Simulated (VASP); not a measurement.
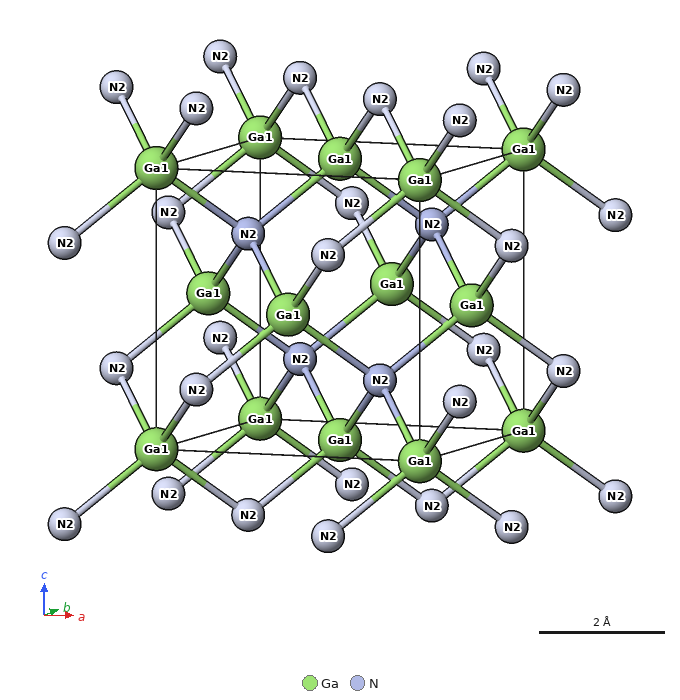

**Figure 1.** The input geometry (ball-and-stick view of the cell 4 times as large as that of the calculation, set on its symmetry axes, seen slightly off an axis; neighbours outside the cell are drawn fainter; atoms are numbered from 1 in the order of the input).

Geometry relaxation, with input and output: GaN

The run: geometry relaxation of GaN (2 atoms in the cell). Method and program: DFT, plane waves, PAW, settings varied from a LDA run (VASP 6.6.1).

The structure was built on a prototype by a generator. Some settings of this run were made unusual or wrong on purpose. The geometry comes from this level: PBE.

**INCAR**
```
ENCUT = 600.000000
SIGMA = 0.020000
EDIFF = 1.00e-07
EDIFFG = -5.00e-03
GGA = CA
PREC = Accurate
IBRION = 2
ISIF = 3
ISMEAR = -1
LASPH = .TRUE.
LCHARG = .FALSE.
LWAVE = .FALSE.
LREAL = .FALSE.
NELM = 62
NSW = 30
NBANDS = 9
```

**KPOINTS**
```
KPOINTS created by Atomic Simulation Environment
0
Gamma
8 8 8
0 0 0
```

**POSCAR**
```
Ga N
 1.0000000000000000
     0.0000000000000000    2.2741788659219644    2.2741788659219644
     2.2741788659219644    0.0000000000000000    2.2741788659219644
     2.2741788659219644    2.2741788659219644    0.0000000000000000
 Ga  N
   1   1
Cartesian
  0.0000000000000000  0.0000000000000000  0.0000000000000000
  1.1370894329609822  1.1370894329609822  1.1370894329609822
```

Hardware: 1 CPU thread, shared host.

Command:
```bash
mpirun -np 1 vasp_std
```

**OSZICAR**
```
N       E                     dE             d eps       ncg     rms          rms(c)
DAV:   1     0.901580944386E+02    0.90158E+02   -0.11063E+04   522   0.385E+03
DAV:   2     0.872670042307E+00   -0.89285E+02   -0.89285E+02   567   0.378E+02
DAV:   3    -0.145222964822E+02   -0.15395E+02   -0.15395E+02   659   0.115E+02
DAV:   4    -0.157891015473E+02   -0.12668E+01   -0.12668E+01   608   0.278E+01
DAV:   5    -0.158608389272E+02   -0.71737E-01   -0.71737E-01   732   0.489E+00    0.735E+00
DAV:   6    -0.139401562342E+02    0.19207E+01   -0.13237E+01   779   0.699E+01    0.262E+00
DAV:   7    -0.139263983179E+02    0.13758E-01   -0.48745E-01   563   0.117E+01    0.163E+00
DAV:   8    -0.139056665540E+02    0.20732E-01   -0.10583E-01   547   0.578E+00    0.484E-01
DAV:   9    -0.139017908047E+02    0.38757E-02   -0.20750E-02   781   0.405E+00    0.232E-01
DAV:  10    -0.139020177563E+02   -0.22695E-03   -0.37618E-03   647   0.745E-01    0.221E-02
DAV:  11    -0.139020263143E+02   -0.85580E-05   -0.14144E-04   547   0.176E-01    0.322E-02
DAV:  12    -0.139020255723E+02    0.74200E-06   -0.87889E-06   654   0.330E-02    0.259E-02
DAV:  13    -0.139020268650E+02   -0.12927E-05   -0.98878E-05   760   0.176E-01    0.203E-02
DAV:  14    -0.139020229526E+02    0.39124E-05   -0.16133E-05   760   0.609E-02    0.815E-03
DAV:  15    -0.139020225532E+02    0.39943E-06   -0.24891E-06   733   0.213E-02    0.231E-03
DAV:  16    -0.139020225278E+02    0.25409E-07   -0.15532E-07   306   0.629E-03
   1 F= -.13902023E+02 E0= -.13902023E+02  d E =-.139020E+02
       N       E                     dE             d eps       ncg     rms          rms(c)
DAV:   1    -0.158252418021E+02   -0.19232E+01   -0.28976E+01   557   0.187E+02    0.863E+00
DAV:   2    -0.142843654171E+02    0.15409E+01   -0.43129E+00   559   0.995E+01    0.363E+00
DAV:   3    -0.139564877362E+02    0.32788E+00   -0.48157E-01   753   0.265E+01    0.106E+00
DAV:   4    -0.139098345840E+02    0.46653E-01   -0.55503E-02   801   0.528E+00    0.302E-01
DAV:   5    -0.139052142540E+02    0.46203E-02   -0.70062E-03   664   0.145E+00    0.430E-02
DAV:   6    -0.139051985806E+02    0.15673E-04   -0.72198E-04   716   0.849E-01    0.195E-02
DAV:   7    -0.139051910763E+02    0.75043E-05   -0.74703E-05   739   0.229E-01    0.911E-03
DAV:   8    -0.139051907538E+02    0.32244E-06   -0.42432E-05   809   0.149E-01    0.520E-03
DAV:   9    -0.139051907067E+02    0.47132E-07   -0.38642E-06   524   0.277E-02    0.557E-03
DAV:  10    -0.139051904942E+02    0.21248E-06   -0.68695E-07   717   0.216E-02    0.704E-03
DAV:  11    -0.139051905046E+02   -0.10390E-07   -0.18154E-06   534   0.135E-02    0.400E-03
DAV:  12    -0.139051904500E+02    0.54617E-07   -0.18639E-07   291   0.572E-03
   2 F= -.13905190E+02 E0= -.13905190E+02  d E =-.316792E-02
       N       E                     dE             d eps       ncg     rms          rms(c)
DAV:   1    -0.143630662096E+02   -0.45788E+00   -0.73316E+00   555   0.107E+02    0.387E+00
DAV:   2    -0.140422316593E+02    0.32083E+00   -0.69231E-01   568   0.342E+01    0.179E+00
DAV:   3    -0.139548645315E+02    0.87367E-01   -0.16200E-01   570   0.198E+01    0.372E-01
DAV:   4    -0.139458854516E+02    0.89791E-02   -0.24427E-02   620   0.319E+00    0.782E-02
DAV:   5    -0.139457594532E+02    0.12600E-03   -0.78964E-04   783   0.544E-01    0.382E-02
DAV:   6    -0.139457597280E+02   -0.27481E-06   -0.11236E-04   572   0.126E-01    0.223E-02
DAV:   7    -0.139457512270E+02    0.85011E-05   -0.29911E-05   768   0.141E-01    0.146E-02
DAV:   8    -0.139457468599E+02    0.43671E-05   -0.11582E-05   564   0.679E-02    0.605E-03
DAV:   9    -0.139457462430E+02    0.61689E-06   -0.12180E-05   783   0.584E-02    0.281E-03
DAV:  10    -0.139457461803E+02    0.62682E-07   -0.75363E-07   614   0.162E-02
   3 F= -.13945746E+02 E0= -.13945746E+02  d E =-.437237E-01
       N       E                     dE             d eps       ncg     rms          rms(c)
DAV:   1    -0.139459415136E+02   -0.19527E-03   -0.33175E-03   553   0.217E+00    0.853E-02
DAV:   2    -0.139457863685E+02    0.15515E-03   -0.35616E-04   562   0.816E-01    0.385E-02
DAV:   3    -0.139457470959E+02    0.39273E-04   -0.68184E-05   567   0.388E-01    0.894E-03
DAV:   4    -0.139457425214E+02    0.45745E-05   -0.10960E-05   706   0.645E-02    0.667E-04
DAV:   5    -0.139457425463E+02   -0.24904E-07   -0.37227E-07   461   0.895E-03
   4 F= -.13945743E+02 E0= -.13945743E+02  d E =-.437200E-01
       N       E                     dE             d eps       ncg     rms          rms(c)
DAV:   1    -0.139460485160E+02   -0.30599E-03   -0.51504E-03   552   0.271E+00    0.106E-01
DAV:   2    -0.139458090266E+02    0.23949E-03   -0.55126E-04   567   0.102E+00    0.479E-02
DAV:   3    -0.139457484289E+02    0.60598E-04   -0.10601E-04   565   0.486E-01    0.110E-02
DAV:   4    -0.139457413726E+02    0.70563E-05   -0.16663E-05   692   0.797E-02    0.784E-04
DAV:   5    -0.139457414162E+02   -0.43580E-07   -0.56442E-07   524   0.108E-02
   5 F= -.13945741E+02 E0= -.13945741E+02  d E =0.113009E-05
       N       E                     dE             d eps       ncg     rms          rms(c)
DAV:   1    -0.139458326379E+02   -0.91265E-04   -0.14062E-03   553   0.141E+00    0.554E-02
DAV:   2    -0.139457674073E+02    0.65231E-04   -0.15120E-04   564   0.533E-01    0.250E-02
DAV:   3    -0.139457510580E+02    0.16349E-04   -0.28906E-05   562   0.252E-01    0.578E-03
DAV:   4    -0.139457491607E+02    0.18973E-05   -0.46273E-06   706   0.419E-02    0.458E-04
DAV:   5    -0.139457491672E+02   -0.64888E-08   -0.12940E-07   275   0.593E-03
   6 F= -.13945749E+02 E0= -.13945749E+02  d E =-.662087E-05
```

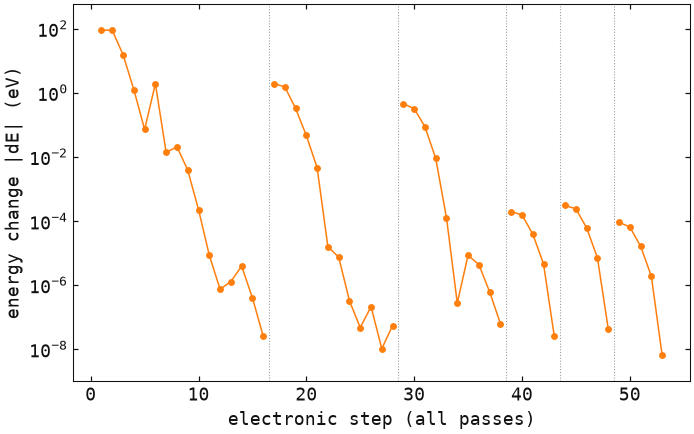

**Figure 2.** Convergence of the self-consistent field: energy change |dE| against the electronic step. Each stretch between dotted lines is the SCF of one geometry step of a relaxation. The 6 ionic steps take 5 to 16 electronic steps each. The density is held fixed in the first few steps, and dE rises again when its update begins.

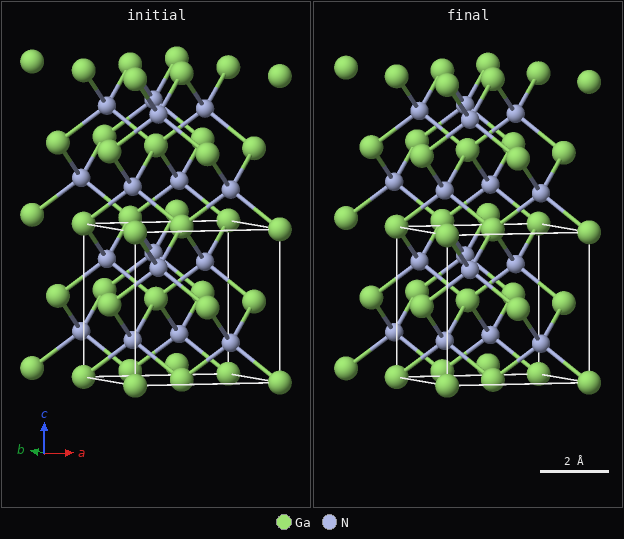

**Figure 3.** Before (left) and after (right) the relaxation, at one scale (ball-and-stick view of the cell 4 times as large as that of the calculation, set on its symmetry axes, repeated 1 × 2 × 2, seen at an oblique angle). The atoms keep their places relative to the cell (all moves are under 0.005 Å). Cell: a = b = c 4.548 → 4.462 Å (−1.9 %). Volume −5.6 %. Among the contacts that change: Ga1–N2 1.969 → 1.932 Å. The space group stays F-43m (No. 216). (Atoms are counted from 1 in the order of the input.)

**Parts of OUTCAR**
```
k-points           NKPTS =     29   k-points in BZ     NKDIM =     29   number of bands    NBANDS=      9

   NELECT =      18.0000    total number of electrons

   dimension x,y,z NGX =    28 NGY =   28 NGZ =   28
   dimension x,y,z NGXF=    56 NGYF=   56 NGZF=   56

  energy-cutoff  :      600.00
  volume of cell :       22.21
      direct lattice vectors                 reciprocal lattice vectors
     0.000000000  2.231192805  2.231192805    -0.224095380  0.224095380  0.224095380
     2.231192805  0.000000000  2.231192805     0.224095380 -0.224095380  0.224095380
     2.231192805  2.231192805  0.000000000     0.224095380  0.224095380 -0.224095380

 k-points in reciprocal lattice and weights: KPOINTS created by Atomic Simulation Env
   0.00000000  0.00000000  0.00000000       0.002
   0.12500000  0.00000000  0.00000000       0.016
   0.25000000  0.00000000  0.00000000       0.016
   0.37500000  0.00000000  0.00000000       0.016
   0.50000000  0.00000000  0.00000000       0.008
   0.12500000  0.12500000  0.00000000       0.012
   0.25000000  0.12500000  0.00000000       0.047
   0.37500000  0.12500000  0.00000000       0.047
   0.50000000  0.12500000  0.00000000       0.047
  -0.37500000  0.12500000  0.00000000       0.047
  -0.25000000  0.12500000  0.00000000       0.047
  -0.12500000  0.12500000  0.00000000       0.023
   0.25000000  0.25000000  0.00000000       0.012
   0.37500000  0.25000000  0.00000000       0.047
   0.50000000  0.25000000  0.00000000       0.047
  -0.37500000  0.25000000  0.00000000       0.047
  -0.25000000  0.25000000  0.00000000       0.023
   0.37500000  0.37500000  0.00000000       0.012
   0.50000000  0.37500000  0.00000000       0.047
  -0.37500000  0.37500000  0.00000000       0.023
   0.50000000  0.50000000  0.00000000       0.006
   0.37500000  0.25000000  0.12500000       0.047
   0.50000000  0.25000000  0.12500000       0.094
  -0.37500000  0.25000000  0.12500000       0.047
   0.50000000  0.37500000  0.12500000       0.047
  -0.37500000  0.37500000  0.12500000       0.094
  -0.25000000  0.37500000  0.12500000       0.047
  -0.37500000  0.50000000  0.12500000       0.023
  -0.25000000  0.50000000  0.25000000       0.012

 E-fermi :   5.7568

 k-point     1 :       0.0000    0.0000    0.0000
  band No.  band energies     occupation
      1     -10.7000      2.00000
      2      -8.2200      2.00000
      3      -8.2200      2.00000
      4      -8.2200      2.00000
      5      -7.8709      2.00000
      6      -7.8709      2.00000
      7       5.3658      2.00000
      8       5.3658      2.00000
      9       5.3658      2.00000

 k-point     2 :       0.1250    0.0000    0.0000
  band No.  band energies     occupation
      1     -10.5190      2.00000
      2      -8.1976      2.00000
      3      -8.1976      2.00000
      4      -8.1563      2.00000
      5      -7.8728      2.00000
      6      -7.8728      2.00000
      7       3.8509      2.00000
      8       5.1949      2.00000
      9       5.1949      2.00000

 k-point     3 :       0.2500    0.0000    0.0000
  band No.  band energies     occupation
      1     -10.1167      2.00000
      2      -8.1537      2.00000
      3      -8.1537      2.00000
      4      -7.8660      2.00000
      5      -7.8660      2.00000
      6      -7.8412      2.00000
      7       1.4448      2.00000
      8       4.8178      2.00000
      9       4.8178      2.00000

 k-point     4 :       0.3750    0.0000    0.0000
  band No.  band energies     occupation
      1      -9.8224      2.00000
      2      -8.1293      2.00000
      3      -8.1293      2.00000
      4      -7.8379      2.00000
      5      -7.8379      2.00000
      6      -7.0849      2.00000
      7      -0.8332      2.00000
      8       4.4794      2.00000
      9       4.4794      2.00000

 k-point     5 :       0.5000    0.0000    0.0000
  band No.  band energies     occupation
      1      -9.7416      2.00000
      2      -8.1252      2.00000
      3      -8.1252      2.00000
      4      -7.8196      2.00000
      5      -7.8196      2.00000
      6      -6.4911      2.00000
      7      -1.9534      2.00000
      8       4.3481      2.00000
      9       4.3481      2.00000

 [... the levels of 23 k-points are left out ...]

 k-point    29 :      -0.2500    0.5000    0.2500
  band No.  band energies     occupation
      1      -9.5636      2.00000
      2      -8.0645      2.00000
      3      -8.0308      2.00000
      4      -7.8614      2.00000
      5      -7.8608      2.00000
      6      -5.6920      2.00000
      7      -0.5234      2.00000
      8       1.4906      2.00000
      9       1.5213      2.00000

  Total        0.0022070      0.0022070      0.0022070      0.0000000     -0.0000000      0.0000000
  in kB        0.1591756      0.1591756      0.1591756      0.0000000     -0.0000000      0.0000000
  external PRESSURE =       0.1591756 kB  Pullay stress =       0.0000000 kB

 POSITION                                       TOTAL-FORCE (eV/Angst)
 -----------------------------------------------------------------------------------
      2.23119      2.23119      0.00000         0.000000      0.000000      0.000000
      1.11560      1.11560      1.11560        -0.000000     -0.000000     -0.000000
 -----------------------------------------------------------------------------------
    total drift:                               -0.000000     -0.000000      0.000000

  FREE ENERGIE OF THE ION-ELECTRON SYSTEM (eV)
  ---------------------------------------------------
  free  energy   TOTEN  =       -13.9457491672 eV

  energy  without entropy=      -13.9457491672  energy(sigma->0) =      -13.94574917
```

**CONTCAR**
```
Ga N
   1.00000000000000
     0.0000000000000000    2.2311928054659784    2.2311928054659784
     2.2311928054659784    0.0000000000000000    2.2311928054659784
     2.2311928054659784    2.2311928054659784    0.0000000000000000
  Ga              N
     1     1
Direct
     0.0000000000000000    0.0000000000000000    1.0000000000000000
     0.2500000000000000    0.2500000000000000    0.2500000000000000

  0.00000000E+00  0.00000000E+00  0.00000000E+00
  0.00000000E+00  0.00000000E+00  0.00000000E+00
```

**What the run reported**

| quantity | value |
| --- | --- |
| outcome | converged |
| space group (tolerance 0.01 Å) | F-43m (216) |
| electrons treated | 18 |
| free energy | −13.9457 eV |
| Fermi energy | 5.757 eV |
| pressure | 0.02 GPa |
| final volume | 22.21 Å³ |
| largest force (length of the vector) at the end | under 0.001 eV/Å |
| final cell | a = 3.155 Å, b = 3.155 Å, c = 3.155 Å, α = 60.00°, β = 60.00°, γ = 60.00° |
| wall time | 17 s |
| peak memory | 0.16 GiB |

**Remarks**

Some settings of this run were drawn to be unusual or wrong (NELM = 62; NSW = 30; NBANDS changed). The run converged; whether the setting changed the result can't be told without a sound run beside it. The volume changed by more than 5 % on the plane waves of the start, so the result carries a basis error; a second relaxation from the end is advised.

Hardware used: one MPI rank of Intel Xeon 6975P-C. The machine was shared with other jobs.
